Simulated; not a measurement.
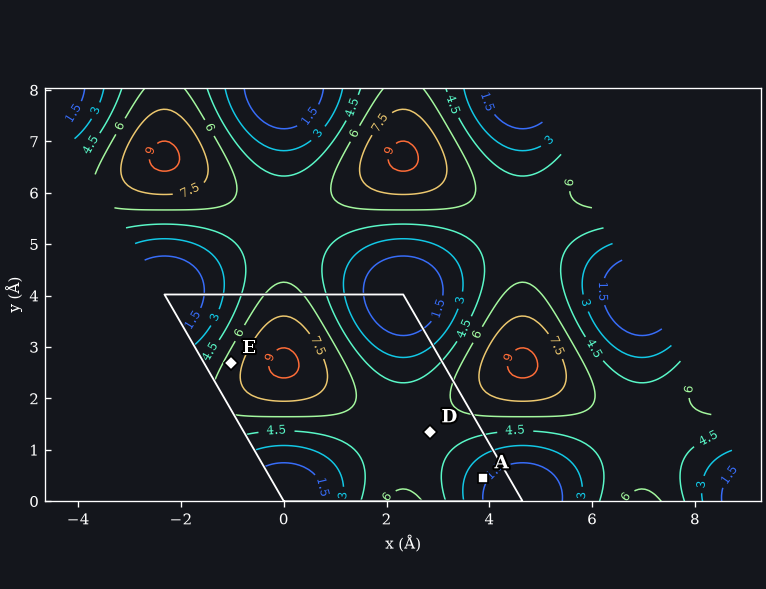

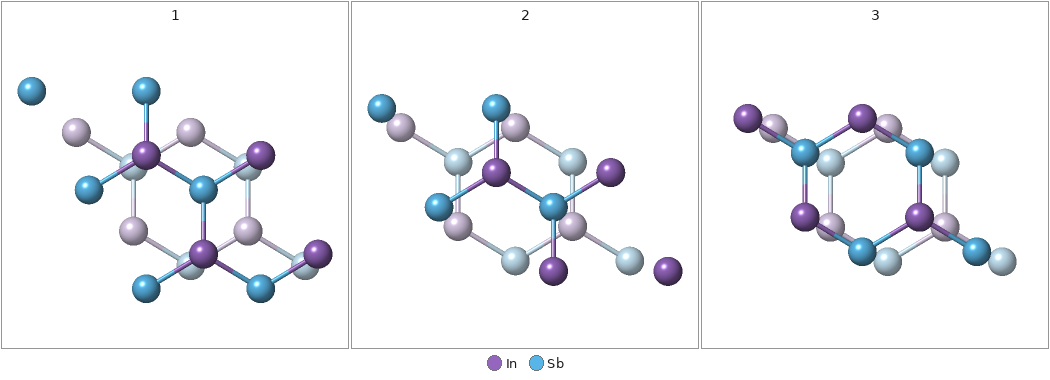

A bilayer of two InSb sheets of the honeycomb type (4 atoms in the cell). 
- The upper layer of a bilayer is slid over the lower one; relaxed at each slide: nothing; the origin of the map has Sb4 above In1; the distance between the facing planes is held at 3.85 Å.
- Places are given modulo a cell vector. The map is drawn in real space over the plane of the slide.
- Grid: 9 × 9 points; 19 points were computed and 62 follow by symmetry.
- Energies are in meV/Å², from the lowest grid point.
- At a held distance the lowest stacking need not be the one that binds best once the distance relaxes.
- Method: DFT PBE+D3(BJ), scalar-relativistic, plane waves, PAW. Settings: cutoff 420 eV, k-mesh 6×6×1, gaussian smearing 0.05 eV, no spin polarisation.

The picture shows contour lines labelled in meV/Å², the outline of one cell of the 2 × 2 shown, lettered points. Between grid points the surface is interpolated. The numbered pictures are the structures at these points, in random order. They are seen from 5° off the normal. The lower layer is drawn fainter.

Which structure belongs to which point?

Answer. A is structure 2: (8/9, 1/9) of the cell vectors, 1.8 meV/Å²; D is structure 1: (7/9, 3/9) of the cell vectors, 5.3 meV/Å²; E is structure 3: (1/9, 6/9) of the cell vectors, 6.6 meV/Å².

PAW datasets: the set soft_1.

Cost: the run behind this (4 atoms in its input) took 5.7 min of wall time on one thread of Arm Neoverse V2. Command: `dft run input.yaml --threads 1 --pin off --max-ram 3072MiB --backend cpu --events-out ev --progress --plain --runs-dir out`. The host was shared, and the program was a development build.
